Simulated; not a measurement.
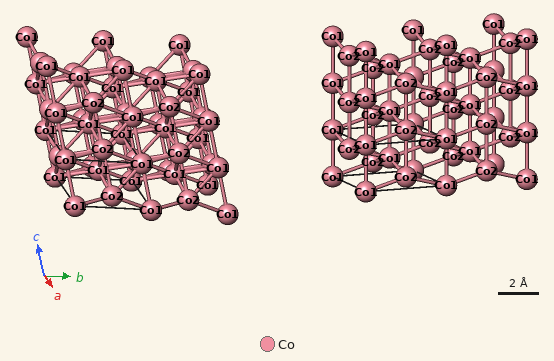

Two geometries of solid Co (a generated structure, set up in I4_1/amd), drawn at one scale. One is the start of a relaxation, the other its converged end. Style: ball-and-stick. Shown: the conventional cell (2 times the calculation's cell), repeated 1 × 2 × 3 with one cell outlined, slightly off an axis. Lengths and directions refer to the drawn axes.

These are results of DFT, PBE, plane waves (420 eV) with PAW, scalar-relativistic, not measurements. Settings: plane-wave cutoff 420 eV; k-point mesh 15 × 15 × 10; occupations fermi dirac; smearing width 0.1 eV; no spin polarisation; cell and atoms relaxed; force threshold 0.01 eV/Å; at most 60 steps.

**Which of the two is the end point?**

The left one is the relaxed one. Phase: beta-Sn type. The largest moves relative to the cell, 0.083 Å, are those of Co1 and Co2. Co2 goes along [−1 1 0]. The volume changes by −6.4 %, with a = b 4.400 → 4.591 Å (+4.3 %), c 2.402 → 2.417 Å (+0.6 %), α 90.0° → 105.3°, β 90.0° → 105.3°, γ 90.0° → 107.4°. Some distances before and after: Co1–Co1 3.335 → 2.434 Å, Co1–Co2 2.844 → 2.403 Å, Co1–Co2 (another image) 2.280 → 2.403 Å, Co1–Co2 (another image) 2.280 → 2.355 Å. New near contacts form: Co1–Co1 (3.34 → 2.43 Å), Co2–Co2 (3.34 → 2.43 Å). Among the angles between lasting bonds that change: Co2–Co1–Co2 94.0° → 62.2°, Co2–Co1–Co2 94.0° → 109.8°, Co1–Co1–Co2 105.3° → 90.0°. The space group (tolerance 0.01 Å) goes from I4_1/amd (No. 141) to Cmcm (No. 63). After 24 accepted moves (28 points after the start) the energy has fallen by 327 meV per atom. Pressure: −4.64 GPa at the start and 0.01 GPa at the end. The line search rejected the trial step at point 17 of the run, counted from 0. The SCF was repeated 3 times at an unchanged geometry on a basis and grid sized afresh for the cell, which shifted the energy by 38.5 meV per atom at most. Cost: 14 min on 1 thread of Intel(R) Xeon(R) Platinum 8259CL CPU @ 2.50GHz (Skylake/Cascade Lake), on a shared host, peak memory 0.74 GiB.
